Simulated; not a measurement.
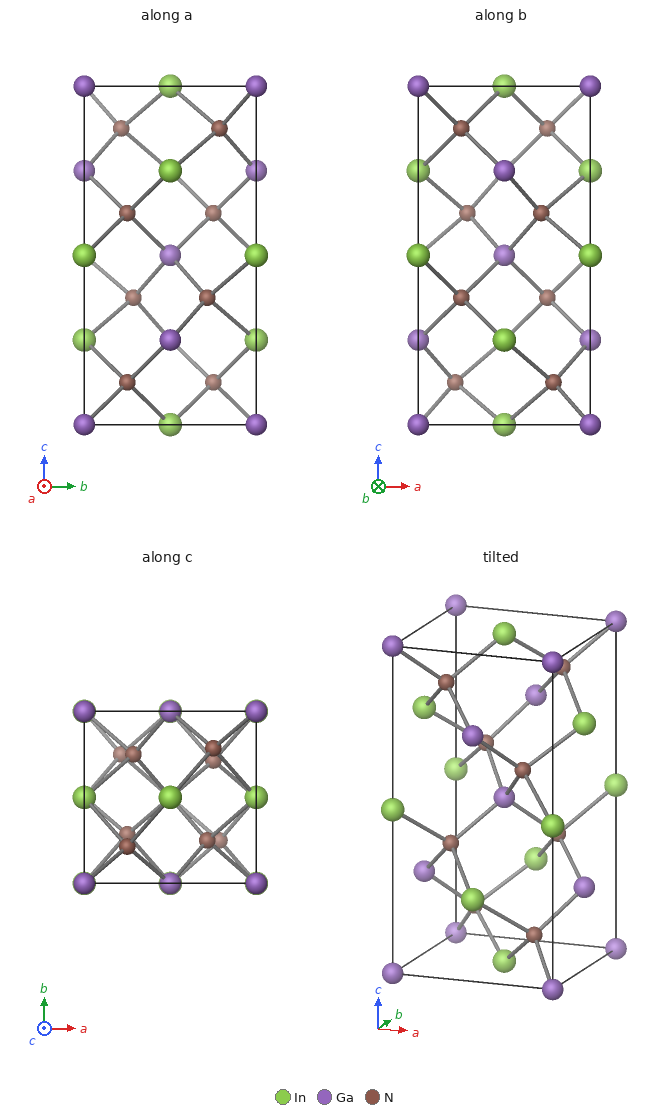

The figure gives a ball-and-stick picture of the atoms, viewed along the a axis, along the b axis, along the c axis and slightly off an axis. The outline marks the conventional unit cell.

Lattice parameters: a = 4.8180 Å, b = 4.8180 Å, c = 9.4771 Å, α = 90.000°, β = 90.000°, γ = 90.000°.

From the views, write a CIF with its space group and independent sites, with free fractional coordinates to two decimals.

```cif
data_structure
_symmetry_space_group_name_H-M 'I -4 2 d'
_symmetry_Int_Tables_number 122
_cell_length_a 4.8180
_cell_length_b 4.8180
_cell_length_c 9.4771
_cell_angle_alpha 90.000
_cell_angle_beta 90.000
_cell_angle_gamma 90.000
_cell_volume 219.99
loop_
_atom_site_label
_atom_site_type_symbol
_atom_site_symmetry_multiplicity
_atom_site_Wyckoff_symbol
_atom_site_fract_x
_atom_site_fract_y
_atom_site_fract_z
_atom_site_occupancy
In1 In 4 b 0.50 0.50 0.00 1
Ga1 Ga 4 a 0.00 0.00 0.00 1
N1 N 8 d 0.21 0.75 0.1250 1
```

It derives from a structure type filled with these elements by a generator (whether the compound takes this form wasn't checked). Earlier steps of the study may have refined or changed the cell and positions. It went into a calculation with the program.

Timing: the run behind this (8 atoms in its input) took 17 s of wall time on 4 threads of Arm Neoverse V2, with a peak memory of 0.64 GiB. Launch command: `dft run input.yaml --threads 4 --pin off --max-ram 8192MiB --backend cpu --events-out ev --progress --plain --runs-dir out`. The host was shared, and the program was a development build.
